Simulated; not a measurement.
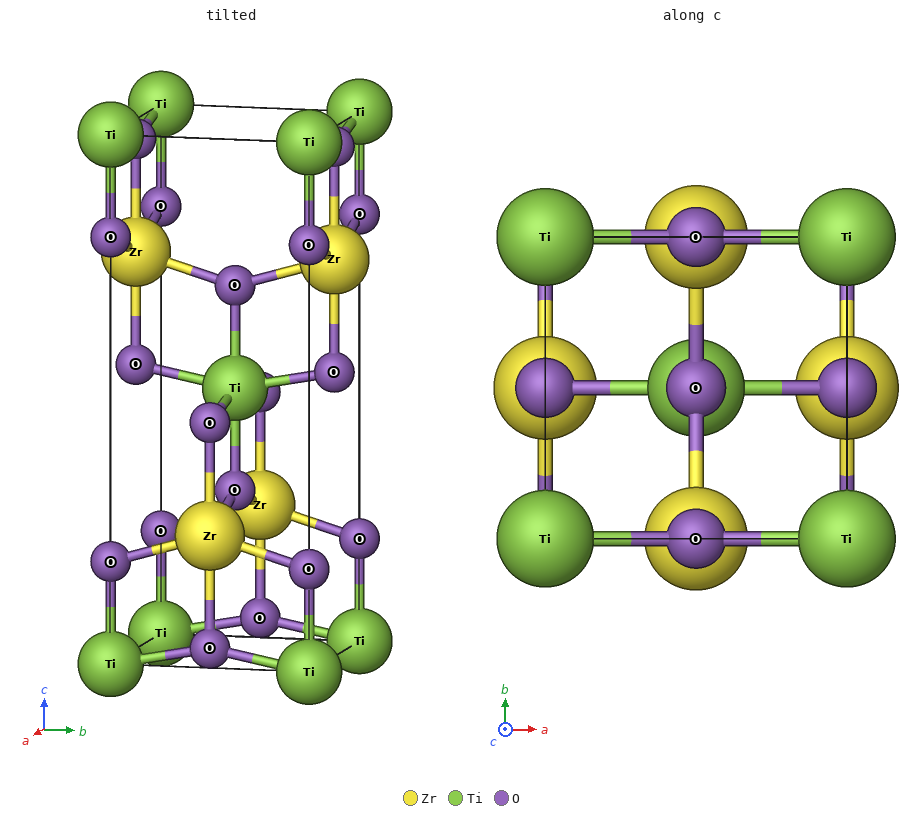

We look at a ball-and-stick model of the crystal slightly off an axis and along the c axis. The lines enclose the conventional unit cell; boundary atoms appear with their images.

ZrTiO4, space group I-4m2 (No. 119), a = 3.917 Å, b = 3.917 Å, c = 10.252 Å, α = 90.00°, β = 90.00°, γ = 90.00°. Provenance: a structure type filled with these elements by a generator (whether the compound takes this form wasn't checked). Earlier steps of the study, as a rule a relaxation of our own, may have changed the cell and positions, so they can lie some per cent off the listed ones. It was the input of a calculation with the program.

This one geometry was computed with an electronic-structure code (DFT, plane waves, PAW) at four levels of theory: r2SCAN, HSE06, PBE and LDA.

Q: Which level gives the highest pressure at this volume, and what does that say about its equilibrium volume?

A: Highest: PBE (0.0 GPa), which points to the largest equilibrium volume. Lowest, with the smallest volume: LDA (-9.9 GPa). Levels within 0.5 GPa of each other can't be told apart.

Q: How does the band gap change with the level of theory?

A: LDA: a gap of 2.14 eV, indirect; PBE: a gap of 2.22 eV, indirect; r2SCAN: a gap of 2.57 eV, indirect; HSE06: a gap of 3.68 eV, indirect.

Q: Collect the results in a table.

A:
| level | cutoff (eV) | k-mesh of the run's cell | gap (eV) | pressure (GPa) |
| --- | --- | --- | --- | --- |
| r2SCAN | 500 | 10×10×10 | 2.57 | -3.6 |
| HSE06 | 420 | 6×6×6 | 3.68 | -5.8 |
| PBE | 420 | 10×10×10 | 2.22 | 0.0 |
| LDA | 420 | 10×10×10 | 2.14 | -9.9 |

Gaps are taken on the k-mesh, the band path or extra points of each run.

Wall times with 6 atoms in the input: LDA single point, 37 s; PBE single point, 42 s; r2SCAN single point, 63 s; HSE06 single point, 7.6 min. They ran on 4 threads of Arm Neoverse V2. Launch command: `dft run input.yaml --threads 4 --pin off --max-ram 8192MiB --backend cpu --events-out ev --progress --plain --runs-dir out`. This isn't a like-for-like benchmark. The hosts were shared with other jobs. The program was a development build.
